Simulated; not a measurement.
**Bi (slab): density, localisation and related maps**

```
Bi
1.0
     4.07000    0.00000    0.00000
    -2.03500    3.52472    0.00000
     0.00000    0.00000   28.00000
Bi
2
Cartesian
  0.0000 2.3498 14.9246
  2.0350 1.1749 13.0754
```

Computed with DFT PBE, scalar-relativistic, plane waves, PAW.

In a PAW calculation such maps are meaningful between the atoms, not at the nuclei.

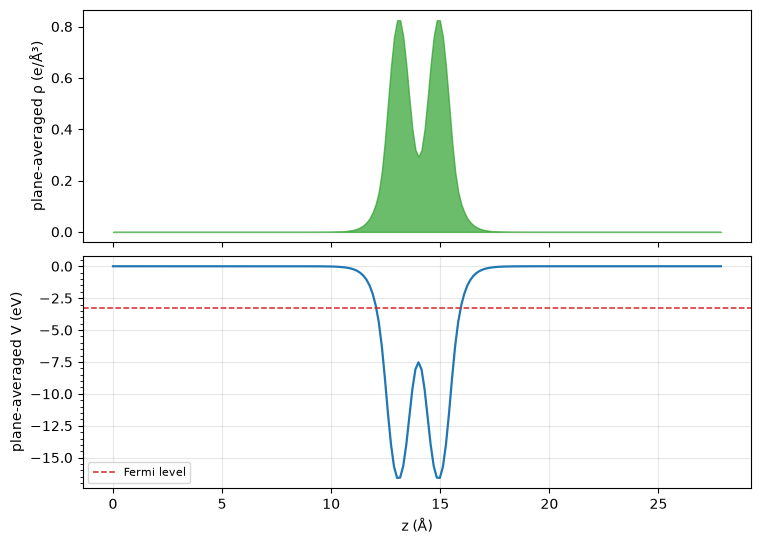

Figure 1. Plane average of the electrostatic potential (local pseudopotential plus Hartree) felt by an electron and of the valence charge density (pseudo) across the slab.

Question: How far above the Fermi level of the calculation is the vacuum level?

Answer: 3.3 eV.

Question: How thick is the slab, and how wide the vacuum?

Answer: The outermost nuclei are 1.8 Å apart, in 2 atomic planes; the rest of the cell's height, 26.2 Å, is vacuum.

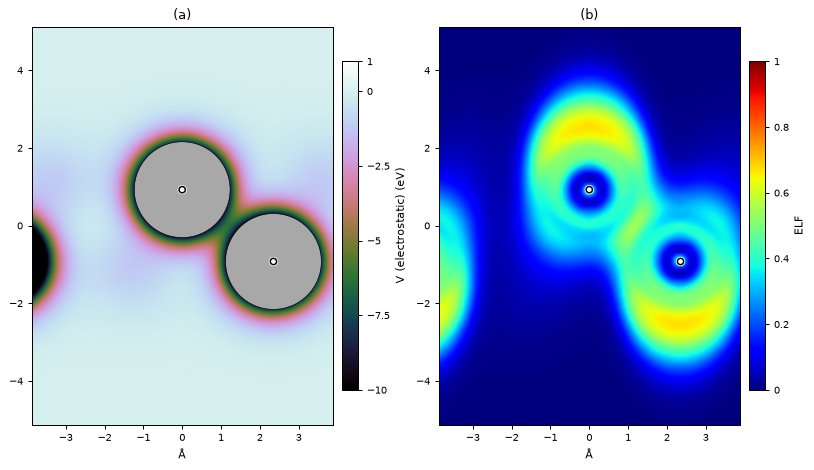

Figure 2. (a) electrostatic potential (local pseudopotential plus Hartree) felt by an electron; (b) electron localisation function on the (110) plane of the calculation cell, a cut from vacuum to vacuum. Circles mark the nuclei in the plane (Bi). Grey discs cover the atomic cores in the potential map.

Question: Read the bonding off the picture.

Answer: The plane passes through Bi nuclei.
Bi–Bi (2.99 Å): the ELF reaches about 0.55 near the midpoint.
Outside the cores the potential energy rises away from the atoms and is highest in the vacuum; its zero is arbitrary.

The PBE single point behind this (2 atoms in its input) took 4.1 s on one thread of Intel Xeon 6975P-C (Granite Rapids), with a peak memory of 0.55 GiB. Launch command: `dft run input.yaml --threads 1 --pin off --max-ram 3072MiB --backend cpu --events-out ev --progress --plain --runs-dir out`. The host was shared with other jobs. The program was a development build.
